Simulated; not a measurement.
# Mending a single-point calculation on ZrO$_{2}$

System: ZrO$_{2}$ (3 atoms in the cell).
Method of run A: DFT, PBE, plane waves, PAW, no spin polarisation.

The structure was made by a generator, so it may or may not be a known phase. The run did not end well. Text and figures count atoms from 1; the logs count them from 0 in places.

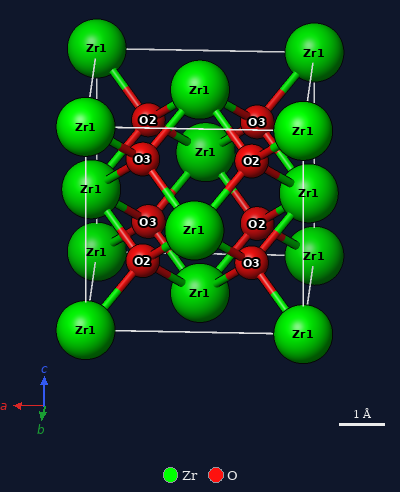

Fig. 1: The input geometry (ball-and-stick view of the cell 4 times as large as that of the calculation, set on its symmetry axes, seen at an oblique angle; atoms are numbered from 1 in the order of the input). Near neighbours in the crystal (not all of them lie inside the picture): Zr has 8 O at 2.12 Å; O has 4 Zr at 2.12 Å.

### The input, run A
```yaml
crystal:
  lattice:
    - [0.0, 2.4512553949, 2.4512553949]
    - [2.4512553949, 0.0, 2.4512553949]
    - [2.4512553949, 2.4512553949, 0.0]
  atoms:
    - { symbol: Zr, position: [0.0, 0.0, 0.0] }
    - { symbol: O, position: [0.25, 0.25, 0.25] }
    - { symbol: O, position: [0.75, 0.75, 0.75] }
basis:
  ecutwfc: 420
kpoints:
  mp_grid: { grid: [8, 8, 8] }
hamiltonian:
  xc: pbe
scf:
  occupations: { method: gaussian, width: 0.02 }
  max_iter: 5
output:
  forces: true
  eigenvalues: true
  stress: true
```

Command:
```bash
dft run input.yaml --threads 1 --pin off --max-ram 2560MiB --backend cpu --events-out ev --progress --plain --runs-dir out
```

Hardware: 1 thread of Intel Xeon (Sapphire Rapids), 32 GiB of memory available, shared host.

### Output, shortened to warnings, some set-up lines, iterations and results (run A)
```
Error: did not converge after 5 iterations: dr2 = 1.54e-7 (threshold 1.00e-7), under the density mixer `msr1`, which `scf.mixing.algorithm: auto` chose by the deck's other keys (type `scf.mixing.algorithm: msr1` to keep it); raise `scf.max_iter`, which need not help a stalled SCF, or adjust the mixing (`scf.mixing`) or, under a smearing, its width (`scf.occupations.width`, in either direction: …
Basis set: ecut = 420 eV, 561 PW (Γ), exchange–correlation on 48×48×48 points (8 copies of the dense FFT grid, shifted against one another)
Symmetry: 48 space group operations
k-points: 29 of 512
Initial density: superposition of atomic densities (neutral atoms: chi_scale 0, normalization atom), corrected by the library's trained network
[...]
SCF iter   1: F=—  HF=-5323.377081 eV  |F-HF|=—  |Δ(HF+E_count)|=         —  Δρ=2.43e-3  dr2=7.58e-4  ethr=1.77e-3  ⟨swp⟩=6.0  Hψ=2304  notcnv=0
SCF iter   2: F=—  HF=-5323.376874 eV  |F-HF|=—  |Δ(HF+E_count)|=   2.06e-4  Δρ=1.32e-3  dr2=2.33e-4  ethr=3.16e-6  ⟨swp⟩=2.0  Hψ=1160  notcnv=0
SCF iter   3: F=—  HF=-5323.376945 eV  |F-HF|=—  |Δ(HF+E_count)|=   7.05e-5  Δρ=6.88e-4  dr2=3.59e-5  ethr=9.72e-7  ⟨swp⟩=2.0  Hψ=2325  notcnv=0
SCF iter   4: F=—  HF=-5323.377001 eV  |F-HF|=—  |Δ(HF+E_count)|=   5.63e-5  Δρ=2.51e-4  dr2=4.07e-6  ethr=1.50e-7  ⟨swp⟩=2.0  Hψ=2200  notcnv=0
SCF iter   5: F=—  HF=-5323.377013 eV  |F-HF|=—  |Δ(HF+E_count)|=   1.16e-5  Δρ=4.73e-5  dr2=1.54e-7  ethr=1.70e-8  ⟨swp⟩=1.0  Hψ=1363  notcnv=0
Error: did not converge after 5 iterations: dr2 = 1.54e-7 (threshold 1.00e-7), under the density mixer `msr1`, which `scf.mixing.algorithm: auto` chose by the deck's other keys (type `scf.mixing.algorithm: msr1` to keep it); raise `scf.max_iter`, which need not help a stalled SCF, or adjust the …
```

Diagnose this run and give a change of the input that cures it.

The input was spoiled on purpose: too few SCF iterations. The cap is below what the field needs. The run did not converge: “did not converge after 5 iterations: dr2 = 1.54e-7 (threshold 1.00e-7), under the density mixer `msr1`, which `scf.mixing.algorithm: auto` chose by the deck's other keys (type `scf.mixing.algorithm: msr1` to keep it) …” Its last values aren't those of a finished run. Likely cause: The residual was still falling when the limit of 5 iterations cut the run off.

A run of the same system that converges differs from this input as follows (lines with − go, lines with + come):
```diff
-  max_iter: 5
```

### Output, shortened to warnings, some set-up lines, iterations and results (run B)
```
Basis set: ecut = 420 eV, 561 PW (Γ), exchange–correlation on 48×48×48 points (8 copies of the dense FFT grid, shifted against one another)
Symmetry: 48 space group operations
k-points: 29 of 512
Initial density: superposition of atomic densities (neutral atoms: chi_scale 0, normalization atom), corrected by the library's trained network
[...]
SCF iter   1: F=—  HF=-5323.377081 eV  |F-HF|=—  |Δ(HF+E_count)|=         —  Δρ=2.43e-3  dr2=7.58e-4  ethr=1.77e-3  ⟨swp⟩=6.0  Hψ=2304  notcnv=0
SCF iter   2: F=—  HF=-5323.376874 eV  |F-HF|=—  |Δ(HF+E_count)|=   2.06e-4  Δρ=1.32e-3  dr2=2.33e-4  ethr=3.16e-6  ⟨swp⟩=2.0  Hψ=1160  notcnv=0
SCF iter   3: F=—  HF=-5323.376945 eV  |F-HF|=—  |Δ(HF+E_count)|=   7.02e-5  Δρ=6.86e-4  dr2=3.56e-5  ethr=9.72e-7  ⟨swp⟩=2.0  Hψ=662  notcnv=0
SCF iter   4: F=—  HF=-5323.377001 eV  |F-HF|=—  |Δ(HF+E_count)|=   5.65e-5  Δρ=2.51e-4  dr2=4.10e-6  ethr=1.49e-7  ⟨swp⟩=2.7  Hψ=848  notcnv=0
SCF iter   5: F=—  HF=-5323.377013 eV  |F-HF|=—  |Δ(HF+E_count)|=   1.16e-5  Δρ=4.75e-5  dr2=1.55e-7  ethr=1.71e-8  ⟨swp⟩=2.0  Hψ=768  notcnv=0
SCF iter   6: F=-5323.377013 eV  HF=-5323.377013 eV  |F-HF|=3.89e-9  |Δ(HF+E_count)|=   4.38e-7  Δρ=4.34e-6  dr2=1.37e-9  ethr=4.17e-10  ⟨swp⟩=5.0  Hψ=2132  notcnv=0
SCF 1 converged in 6 iterations: F = -5323.377013 eV  dr2 = 1.37e-9
SCF converged after 6 iterations
Free energy (F): -5323.377013 eV
Harris-Foulkes:  -5323.377013 eV  (|F-HF|=3.89e-9)
Internal energy: -5323.377013 eV  (E = F + TS)
E sigma→0 (E₀):  -5323.377013 eV
Fermi energy:    15.908830 eV
--- Per-component energies (eV) ---
  E_band       = -15.399626
  E_kinetic    = 699.440147
  E_local      = -1053.059876  (includes V_loc(G=0)·N_el)
  E_nonlocal   = 171.626143
  E_hartree    = 352.372615
  E_xc         = -314.986234
  E_vxc        = -386.960465  (∫ρ·V_xc dr)
  E_paw        = -3269.965341  (= ΣΔE_a)
  E_vpaw       = -151.195025  (= ΣTr[D̂ρ^β])
  E_aug_tail   = 0.005009  (compensation charges beyond the density's cutoff)
  E_ewald      = -1908.809477
  E_smearing   = -0.000000  (= −TS)
  E_closure    = 0.000000  (closes the sum)
  Σ components = -5323.377013   (vs F -5323.377013, Δ=0.00e0)
--- Forces (eV/Å), atoms counted from 1 ---
  atom   1  Zr    -0.00000000     0.00000000    -0.00000000
  atom   2  O     -0.00000000     0.00000000    -0.00000000
  atom   3  O      0.00000000    -0.00000000     0.00000000
  max |Σ_I F_I| component: 4.63e-18 eV/Å
--- Stress (GPa, compression-positive) ---
       39.489283      -0.000000      -0.000000
        0.000000      39.489283      -0.000000
        0.000000       0.000000      39.489283
  P = ⅓ Tr σ = 39.4893 GPa (394.893 kbar)
```

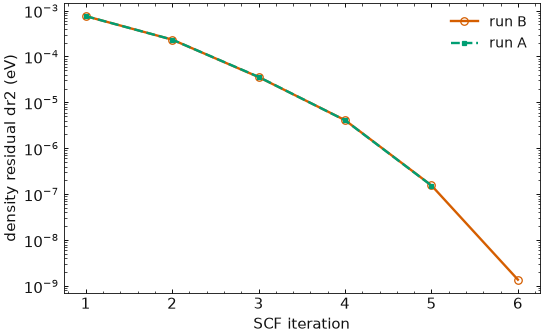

Fig. 2: Convergence of the two runs: density residual dr2 against the SCF iteration. Run B takes 6 iterations in all, and run A stops after 5.

### The two runs side by side

```csv
quantity,run A,run B
outcome,not converged,converged
free energy per atom (eV),–,−1774.4590
gap on the mesh (eV),–,3.66
pressure (GPa),–,39.49
volume per atom (Å³),–,9.82
largest force (eV/Å),–,0.000
SCF iterations,–,6
irreducible k-points,–,29
plane waves at Γ,–,561
wall time (shared host),0.74 s,0.8 s
```

Notes on run B: The cell is under a pressure of 39 GPa at this level, so it is not at its volume of zero pressure.
